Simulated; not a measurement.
Geometry relaxation of C

System: C (Cmcm, 6 atoms in the cell).
Method: DFT PBE, scalar-relativistic, plane waves, PAW, no spin polarisation.

The structure was made by a generator, so it may or may not be a known phase. Figures and captions count atoms from 1; the log counts them from 0 in places.

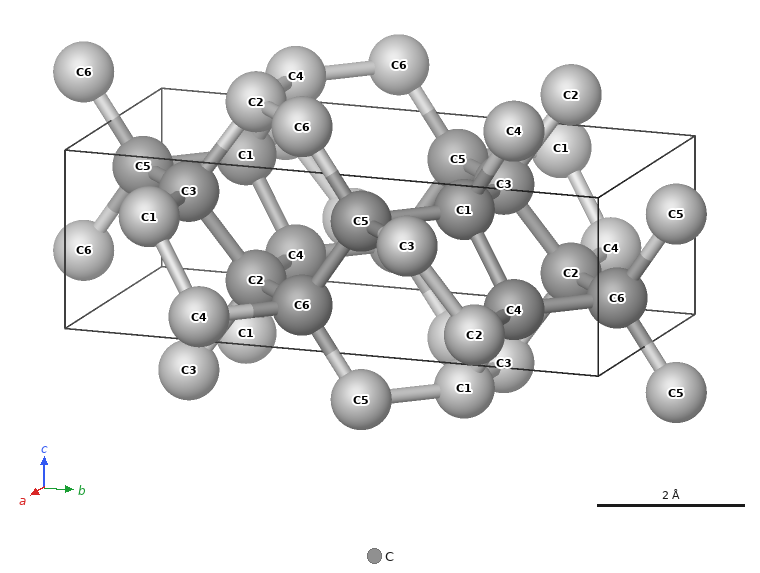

Figure 1. The input geometry (ball-and-stick view of the cell 2 times as large as that of the calculation, set on its symmetry axes, seen slightly off an axis; neighbours outside the cell are drawn fainter; atoms are numbered from 1 in the order of the input). Near neighbours in the crystal (not all of them lie inside the picture): C has 4 C at 1.53 to 1.56 Å.

Summary

- outcome: converged
- space group (tolerance 0.01 Å): Cmcm (63)
- electrons treated: 24
- free energy: −1503.5131 eV
- Fermi energy: 13.193 eV
- gap on the k-point mesh: 3.40 eV
- pressure: 0.00 GPa
- final volume: 37.00 Å³
- largest force (length of the vector) at the end: 0.001 eV/Å
- final cell: a = 4.329 Å, b = 4.329 Å, c = 2.514 Å, α = 90.00°, β = 90.00°, γ = 128.23°
- hardware: 1 thread of Intel Xeon @ 2.50GHz (Skylake/Cascade Lake), 189 GiB of memory available, shared host
- wall time: 54 s
- peak memory: 0.38 GiB

The input
```yaml
crystal:
  lattice:
    - [1.8898271959, -3.8945099362, 0.0]
    - [1.8898271959, 3.8945099362, 0.0]
    - [0.0, 0.0, 2.5139189511]
  atoms:
    - { symbol: C, position: [0.0093692571, 0.3996486593, 0.75] }
    - { symbol: C, position: [0.3996486593, 0.0093692571, 0.25] }
    - { symbol: C, position: [0.6003513407, 0.9906307429, 0.75] }
    - { symbol: C, position: [0.9906307429, 0.6003513407, 0.25] }
    - { symbol: C, position: [0.444472535, 0.555527465, 0.75] }
    - { symbol: C, position: [0.555527465, 0.444472535, 0.25] }
basis:
  ecutwfc: 420
kpoints:
  mp_grid: { grid: [8, 8, 10] }
hamiltonian:
  xc: pbe
scf:
  occupations: { method: gaussian, width: 0.02 }
output:
  forces: true
  stress: true
  eigenvalues: true
  write_density: true
  write_potential: true
  elf: true
  volumetric_format: npy
relax:
  adjacent_minimum: "off"
  f_tol: 0.01
  max_steps: 80
  cell: { stress_tol: 0.05 }
```

Launch command:
```bash
dft run input.yaml --threads 1 --pin off --max-ram 2560MiB --backend cpu --events-out ev --progress --plain --runs-dir out
```

Log
```
Engine: dft, x86_64-unknown-linux-gnu
Pseudopotentials: kind: paw
Pseudopotential: C, paw, valence charge 4, recommended cutoff 420 eV (normal), C.paw
Functional definition: PBE
  parameter kappa = 0.804
  parameter beta = 0.06672455060314922
  exchange = pbe_x(kappa = kappa, mu = beta*pi^2/3)
  correlation = pbe_c(beta = beta)
Crystal: 6 atoms, lattice volume = 37.005 Å³
Basis set: ecut = 420 eV, 723 PW (Γ), exchange–correlation on 60×60×36 points (8 copies of the dense FFT grid, shifted against one another)
Bands: 18, of which v1, the nominal top of the filled ones, is band 12 counted from 1 (11 counted from 0)
Symmetry: 8 space group operations
Space group: Cmcm (ITA 63), of the structure as read, at distance tolerance 3.3e-5 Å
k-points: 126 of 640
Non-local potential: C, projectors of the file, l = 0: 2, l = 1: 2, l = 2: 1
PAW form: soft (Blöchl's): semilocal exchange-correlation on the pseudo side does not see the compensation charge
PAW one-centre angular grid: C, 110 points (default); XC on 64 Gauss nodes
Initial density: superposition of atomic densities (neutral atoms: chi_scale 0, normalization atom), corrected by the library's trained network
Initial wavefunctions: pseudopotential atomic-orbital guess
Functional: x = pbe(κ = 0.804, μ = 0.2195149727645171), c = pbe(β = 0.06672455060314922)
SCF iter   1: F=—  HF=-1503.526301 eV  |F-HF|=—  |Δ(HF+E_count)|=         —  Δρ=1.14e-2  dr2=3.81e-2  ethr=1.77e-3  ⟨swp⟩=6.1  Hψ=12013  notcnv=0  defer=1
preconditioner: auto → none  [insulator: Δε(μ)=3.486 eV  Ē_g=16.415 eV  σ=0.020 eV  W_gap=1.00  n_scr=8 (ndim 8)  ℏωp=29.9 eV  f_vac=0.000  D(μ)=0.00/eV (n_scr^D=0)  ε∞_Penn≈4.3]
SCF iter   2: F=—  HF=-1503.514413 eV  |F-HF|=—  |Δ(HF+E_count)|=   1.19e-2  Δρ=5.16e-3  dr2=5.97e-3  ethr=1.59e-4  ⟨swp⟩=2.7  Hψ=4852  notcnv=0  defer=192
SCF iter   3: F=—  HF=-1503.513197 eV  |F-HF|=—  |Δ(HF+E_count)|=   1.22e-3  Δρ=1.94e-3  dr2=8.95e-4  ethr=2.49e-5  ⟨swp⟩=2.1  Hψ=3806  notcnv=0  defer=192
SCF iter   4: F=—  HF=-1503.513093 eV  |F-HF|=—  |Δ(HF+E_count)|=   1.04e-4  Δρ=3.69e-4  dr2=1.89e-5  ethr=3.73e-6  ⟨swp⟩=2.3  Hψ=3335  notcnv=0  defer=192
SCF iter   5: F=—  HF=-1503.513094 eV  |F-HF|=—  |Δ(HF+E_count)|=   7.52e-7  Δρ=5.91e-5  dr2=1.43e-6  ethr=7.89e-8  ⟨swp⟩=2.1  Hψ=3482  notcnv=0  defer=192
SCF iter   6: F=-1503.513093 eV  HF=-1503.513093 eV  |F-HF|=2.95e-9  |Δ(HF+E_count)|=   1.80e-7  Δρ=1.36e-5  dr2=4.72e-8  ethr=4.17e-10  ⟨swp⟩=11.7  Hψ=16416  notcnv=0
SCF 1 converged in 6 iterations: F = -1503.513093 eV  dr2 = 4.72e-8
  greatest PAW one-centre occupation: 0.646 electrons in one spin orbital (limit 2), on the C atom at site 3 (counted from 0), in its partial waves of l = 0
relax step   1: F+E_penalty+E_count = -1503.51309343 eV  Δ(F+E_penalty+E_count) = +0.000e0 eV  max|allowed force component| = 5.914e-3 eV/Å  Δτ_max = 0.0000 Å  P = +0.005 GPa  Ω = 37.005 Å³  (6 SCF iters, dr2 threshold 1.00e-7 eV, accepted)
Crystal: 6 atoms, lattice volume = 37.003 Å³
Initial density: handed on by an earlier stage of this run
Initial wavefunctions: those handed on with the density
iter 1 solved again at ethr=1.43e-9 eV; its pass at ethr=3.10e-3 eV (dr2=3.44e-7 eV) is discarded
SCF iter   1: F=—  HF=-1503.513115 eV  |F-HF|=—  |Δ(HF+E_count)|=         —  Δρ=4.96e-5  dr2=3.80e-7  ethr=1.43e-9  ⟨swp⟩=2.9  Hψ=16045  notcnv=0
preconditioner: auto → none  [insulator: Δε(μ)=3.401 eV  Ē_g=16.421 eV  σ=0.020 eV  W_gap=1.00  n_scr=8 (ndim 8)  ℏωp=29.9 eV  f_vac=0.003  D(μ)=0.00/eV (n_scr^D=0)  ε∞_Penn≈4.3]
SCF iter   2: F=—  HF=-1503.513108 eV  |F-HF|=—  |Δ(HF+E_count)|=   7.66e-6  Δρ=2.34e-5  dr2=6.82e-8  ethr=1.43e-9  ⟨swp⟩=2.2  Hψ=3353  notcnv=0
SCF iter   3: F=-1503.513108 eV  HF=-1503.513108 eV  |F-HF|=3.93e-10  |Δ(HF+E_count)|=   7.60e-9  Δρ=1.02e-5  dr2=1.25e-8  ethr=2.16e-10  ⟨swp⟩=8.6  Hψ=12831  notcnv=0
SCF 2 converged in 3 iterations: F = -1503.513108 eV  dr2 = 1.25e-8
relax step   2: F+E_penalty+E_count = -1503.51310766 eV  Δ(F+E_penalty+E_count) = -1.423e-5 eV  max|allowed force component| = 3.354e-3 eV/Å  Δτ_max = 0.0002 Å  P = +0.004 GPa  Ω = 37.003 Å³  energy of the carried Pulay correction = +1.057e-5 eV  (3 SCF iters, dr2 threshold 5.19e-8 eV, accepted)
Crystal: 6 atoms, lattice volume = 37.004 Å³
iter 1 solved again at ethr=2.75e-11 eV; its pass at ethr=3.10e-3 eV (dr2=6.60e-9 eV) is discarded
SCF iter   1: F=—  HF=-1503.513113 eV  |F-HF|=—  |Δ(HF+E_count)|=         —  Δρ=7.90e-6  dr2=9.73e-9  ethr=2.75e-11  ⟨swp⟩=3.0  Hψ=16694  notcnv=0
preconditioner: auto → none  [insulator: Δε(μ)=3.398 eV  Ē_g=16.421 eV  σ=0.020 eV  W_gap=1.00  n_scr=8 (ndim 8)  ℏωp=29.9 eV  f_vac=0.003  D(μ)=0.00/eV (n_scr^D=0)  ε∞_Penn≈4.3]
SCF iter   2: F=-1503.513105 eV  HF=-1503.513105 eV  |F-HF|=2.29e-10  |Δ(HF+E_count)|=   7.71e-6  Δρ=3.74e-6  dr2=1.86e-9  ethr=2.75e-11  ⟨swp⟩=7.9  Hψ=12253  notcnv=0
SCF 3 converged in 2 iterations: F = -1503.513105 eV  dr2 = 1.86e-9
relax step   3: F+E_penalty+E_count = -1503.51310542 eV  Δ(F+E_penalty+E_count) = +2.237e-6 eV  max|allowed force component| = 1.072e-3 eV/Å  Δτ_max = 0.0000 Å  P = +0.003 GPa  Ω = 37.004 Å³  energy of the carried Pulay correction = +6.869e-6 eV  (2 SCF iters, dr2 threshold 1.67e-8 eV, accepted)
Initial wavefunctions: pseudopotential atomic-orbital guess (no wavefunctions were taken with the density)
iter 1 solved again at ethr=3.33e-7 eV; its pass at ethr=3.10e-3 eV (dr2=8.00e-5 eV) is discarded
SCF iter   1: F=—  HF=-1503.513104 eV  |F-HF|=—  |Δ(HF+E_count)|=         —  Δρ=3.86e-6  dr2=2.03e-9  ethr=3.33e-7  ⟨swp⟩=3.2  Hψ=17855  notcnv=0
eigensolver tolerance schedule: the retry pair's looser diagonalisation over-reported the residual by 39369.01 of it (diagonalisation noise at an unbounded share of the residual, at the tolerance the schedule requests for it); recorded, not acted on — ethr = c·dr2/N_el stays at c = 1.0e-1
SCF iter   2: F=—  HF=-1503.513097 eV  |F-HF|=—  |Δ(HF+E_count)|=   6.91e-6  Δρ=1.88e-6  dr2=4.63e-10  ethr=8.46e-12  ⟨swp⟩=3.5  Hψ=5310  notcnv=0
SCF iter   3: F=—  HF=-1503.513097 eV  |F-HF|=—  |Δ(HF+E_count)|=  2.22e-10  Δρ=6.86e-7  dr2=8.10e-11  ethr=1.93e-12  ⟨swp⟩=2.4  Hψ=3519  notcnv=0
SCF iter   4: F=-1503.513097 eV  HF=-1503.513097 eV  |F-HF|=4.09e-12  |Δ(HF+E_count)|=  4.32e-11  Δρ=1.64e-7  dr2=1.01e-11  ethr=1.00e-12  ⟨swp⟩=6.3  Hψ=9906  notcnv=0
SCF 4 converged in 4 iterations: F = -1503.513097 eV  dr2 = 1.01e-11
relax step   4: F+E_penalty+E_count = -1503.51309675 eV  Δ(F+E_penalty+E_count) = +8.675e-6 eV  max|allowed force component| = 1.088e-3 eV/Å  Δτ_max = 0.0000 Å  P = +0.003 GPa  Ω = 37.004 Å³  stress off target by 6.71e-3 GPa  SCF on the basis re-selected at this cell (its energy is not comparable with the rows above)  (4 SCF iters)
```

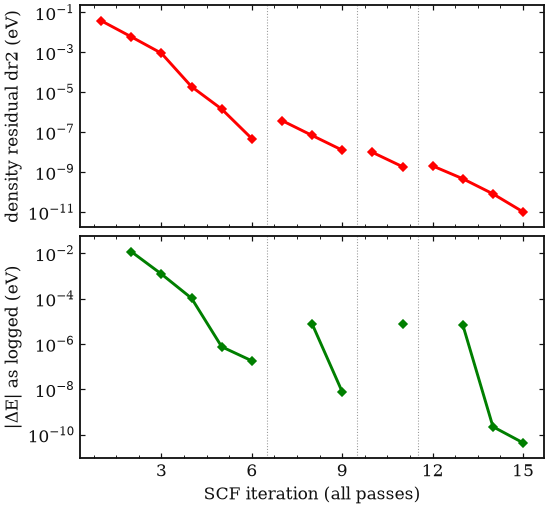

Figure 2. Convergence of the self-consistent field: density residual dr2 and size of the energy change against the SCF iteration. The dotted lines part the SCF passes of the relaxation: geometry steps, rejected trials and re-solves on a re-selected basis. The passes take 6, 3, 2 and 4 iterations.

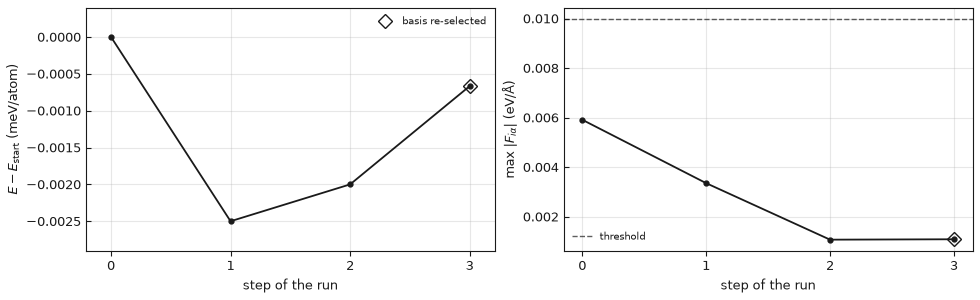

Figure 3. Progress of the relaxation, step by step (the first geometry is step 0 here and step 1 in the log). The atoms keep their places (all moves are under 0.005 Å). The lattice vectors keep their values. The space group stays Cmcm (No. 63). Over 2 geometry steps the energy falls by next to nothing (0.0 meV per atom). The largest force component goes from 0.0059 to 0.0011 eV/Å. Pressure: 0.01 GPa at the start and 0.00 GPa at the end. A last SCF at the same geometry on a re-selected plane-wave basis shifts the energy by +0.0 meV per atom.

```
basis re-selected at this cell: Δ(F+E_penalty+E_count) = +8.675e-6 eV, ΔP = -0.000 GPa vs the last step (what re-selecting the basis moved, of the pressure what is left beyond the Pulay correction that the steps carried, after the strain that the cell walked since its last selection, with what the two solves' SCF thresholds leave and, on support functions, any second-order correction that the steps lacked; it is no measure of the basis error at this ecutwfc). This SCF's stress stands 6.71e-3 GPa from its target on what of the cell is left free (relax.cell.stress_tol is 5.00e-2 GPa) and its largest allowed force component is 1.09e-3 eV/Å (relax.f_tol is 1.00e-2 eV/Å): within both
SCF converged after 4 iterations
Free energy (F): -1503.513097 eV
Harris-Foulkes:  -1503.513097 eV  (|F-HF|=4.09e-12)
Internal energy: -1503.513097 eV  (E = F + TS)
E sigma→0 (E₀):  -1503.513097 eV
Fermi energy:    13.192924 eV
--- Per-component energies (eV) ---
  E_band       = 72.194271
  E_kinetic    = 550.274027
  E_local      = -520.313819  (includes V_loc(G=0)·N_el)
  E_nonlocal   = 160.049848
  E_hartree    = 141.629514
  E_xc         = -291.377828
  E_vxc        = -361.615420  (∫ρ·V_xc dr)
  E_paw        = -594.923986  (= ΣΔE_a)
  E_vpaw       = -39.459458  (= ΣTr[D̂ρ^β])
  E_aug_tail   = 0.000055  (compensation charges beyond the density's cutoff)
  E_ewald      = -948.850907
  E_smearing   = -0.000000  (= −TS)
  E_closure    = -0.000000  (closes the sum)
  Σ components = -1503.513097   (vs F -1503.513097, Δ=0.00e0)
--- Forces (eV/Å), atoms counted from 1 ---
  atom   1  C      0.00015162    -0.00027942     0.00000000
  atom   2  C      0.00015162     0.00027942     0.00000000
  atom   3  C     -0.00015162    -0.00027942     0.00000000
  atom   4  C     -0.00015162     0.00027942     0.00000000
  atom   5  C      0.00000000    -0.00108848     0.00000000
  atom   6  C      0.00000000     0.00108848     0.00000000
  max |Σ_I F_I| component: 0.00e0 eV/Å
--- Stress (GPa, compression-positive) ---
        0.006712       0.000000       0.000000
        0.000000       0.001498       0.000000
        0.000000       0.000000       0.000764
  P = ⅓ Tr σ = 0.0030 GPa (0.030 kbar)
--- Band table (eV; the first three rows and the last of 126) ---
  k-point 0: bands = ["-9.5160", "-2.5896", "-1.9103", "-0.5299", "0.3225", "2.6641", "5.6843", "6.9752", "9.8419", "10.1731", "11.3015", "11.4940", "15.5549", "17.6035", "18.7655", "18.7836", "19.7202", "20.5273"]
  k-point 1: bands = ["-9.3301", "-2.4256", "-1.7678", "-0.3758", "0.4322", "2.8275", "4.7550", "6.9338", "9.3002", "9.4363", "10.5897", "11.2867", "16.6701", "16.8837", "18.9462", "19.5643", "20.0877", "21.0139"]
  k-point 2: bands = ["-8.7740", "-1.9354", "-1.4271", "0.0850", "0.6118", "3.0687", "3.3001", "6.6773", "7.4437", "8.3858", "8.9841", "10.6540", "15.8150", "18.4785", "19.4281", "20.6049", "21.6121", "22.0031"]
  k-point 125: bands = ["-4.2361", "-4.2361", "-1.5301", "-1.5301", "2.7345", "2.7345", "3.7035", "3.7035", "7.0896", "7.0896", "8.1673", "8.1673", "18.0105", "18.0105", "18.8724", "18.8724", "19.3711", "19.3711"]
--- Relaxed structure (3 steps of the walk, 3 accepted, 1 SCFs on fresh bases) ---
  F+E_penalty+E_count = -1503.51309675 eV   max|allowed force component| = 1.088e-3 eV/Å   (the final SCF, on the basis selected at the relaxed cell)
  cell:  # Å, volume = 37.0039 Å³
    - [1.8899577265974348, -3.8947360400964537, 0.0]
    - [1.8899577265974348, 3.8947360400964537, 0.0]
    - [0.0, 0.0, 2.513548180601648]
  atoms:
    - { symbol: C, position: [0.009373822847456942, 0.3996270383730247, 0.7500000000000001] }
    - { symbol: C, position: [0.3996270383730247, 0.009373822847456942, 0.25] }
    - { symbol: C, position: [0.6003729616269752, 0.990626177152543, 0.7500000000000001] }
    - { symbol: C, position: [0.990626177152543, 0.6003729616269752, 0.25] }
    - { symbol: C, position: [0.4444664100209421, 0.5555335899790581, 0.7500000000000001] }
    - { symbol: C, position: [0.5555335899790581, 0.4444664100209421, 0.25] }
```

Trajectory as extended XYZ (Å, eV, eV/Å), 4 frames, from step=1 to step=4
```
6
Lattice="1.8898 -3.8945 0.0000 1.8898 3.8945 0.0000 0.0000 0.0000 2.5139" Properties=species:S:1:pos:R:3:forces:R:3 step=1 energy=-1503.51309 pressure_GPa=0.01
C     0.7730    1.5199    1.8854   -0.0027  -0.0059   0.0000
C     0.7730   -1.5199    0.6285   -0.0027   0.0059   0.0000
C     3.0067    1.5199    1.8854    0.0027  -0.0059   0.0000
C     3.0067   -1.5199    0.6285    0.0027   0.0059   0.0000
C     1.8898    0.4325    1.8854    0.0000   0.0014   0.0000
C     1.8898   -0.4325    0.6285    0.0000  -0.0014   0.0000
6
Lattice="1.8900 -3.8949 0.0000 1.8900 3.8949 0.0000 0.0000 0.0000 2.5133" Properties=species:S:1:pos:R:3:forces:R:3 step=2 energy=-1503.51311 pressure_GPa=0.00
C     0.7730    1.5199    1.8850    0.0016   0.0023   0.0000
C     0.7730   -1.5199    0.6283    0.0016  -0.0023   0.0000
C     3.0070    1.5199    1.8850   -0.0016   0.0023   0.0000
C     3.0070   -1.5199    0.6283   -0.0016  -0.0023   0.0000
C     1.8900    0.4326    1.8850    0.0000  -0.0034   0.0000
C     1.8900   -0.4326    0.6283    0.0000   0.0034   0.0000
6
Lattice="1.8900 -3.8947 0.0000 1.8900 3.8947 0.0000 0.0000 0.0000 2.5135" Properties=species:S:1:pos:R:3:forces:R:3 step=3 energy=-1503.51310 pressure_GPa=0.00
C     0.7730    1.5199    1.8852    0.0001  -0.0003   0.0000
C     0.7730   -1.5199    0.6284    0.0001   0.0003   0.0000
C     3.0069    1.5199    1.8852   -0.0001  -0.0003   0.0000
C     3.0069   -1.5199    0.6284   -0.0001   0.0003   0.0000
C     1.8900    0.4326    1.8852    0.0000  -0.0011   0.0000
C     1.8900   -0.4326    0.6284    0.0000   0.0011   0.0000
6
Lattice="1.8900 -3.8947 0.0000 1.8900 3.8947 0.0000 0.0000 0.0000 2.5135" Properties=species:S:1:pos:R:3:forces:R:3 step=4 energy=-1503.51310 pressure_GPa=0.00
C     0.7730    1.5199    1.8852    0.0002  -0.0003   0.0000
C     0.7730   -1.5199    0.6284    0.0002   0.0003   0.0000
C     3.0069    1.5199    1.8852   -0.0002  -0.0003   0.0000
C     3.0069   -1.5199    0.6284   -0.0002   0.0003   0.0000
C     1.8900    0.4326    1.8852    0.0000  -0.0011   0.0000
C     1.8900   -0.4326    0.6284    0.0000   0.0011   0.0000
```

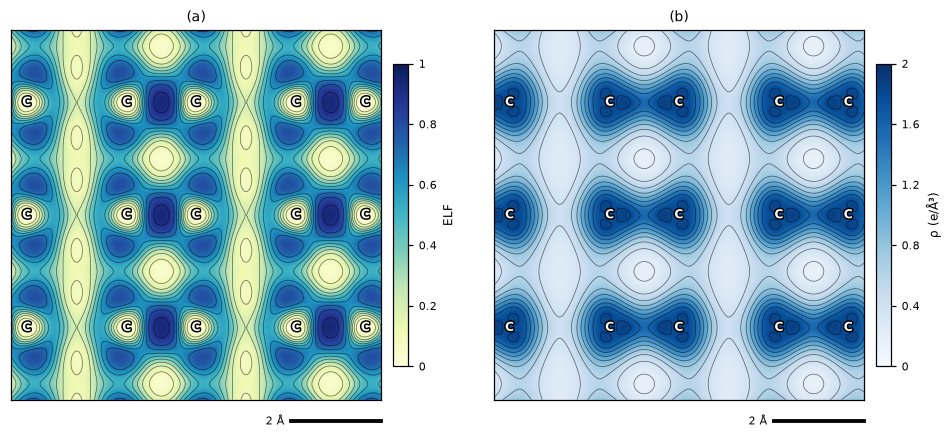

Figure 4. (a) electron localisation function; (b) valence electron density on the (010) plane of the conventional cell. Atoms in the plane: C. C–C (1.55 Å): ρ at the midpoint is about 1.6 e/Å³; the ELF peaks at about 0.95 between the atoms (a covalent bond). Away from the nuclei the density in this plane falls to 0.16 e/Å³ at its lowest. The plotted fields are those of the smooth pseudo-waves, so they aren't physical inside the PAW spheres.

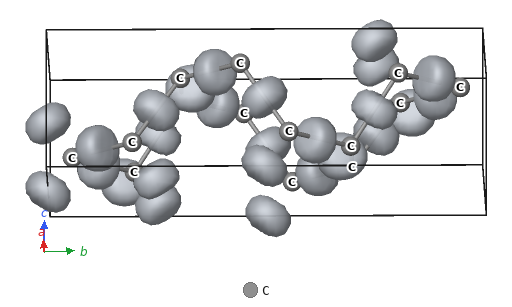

Figure 5. Isosurface of the electron localisation function at 0.8 (grey), seen at an oblique angle. Only the valence region is drawn (cores and ρ < 0.01 e/Å³ removed). Sticks mark near contacts. The outline is the cell set on symmetry axes. The ELF exceeds this value in 24 regions between bonded C–C atoms (shared pairs), counted in one cell of 12 atoms. Along the contacts the grid gives the following. C–C (1.53 Å): the ELF peaks at about 0.95 between the atoms, which marks a shared electron pair.
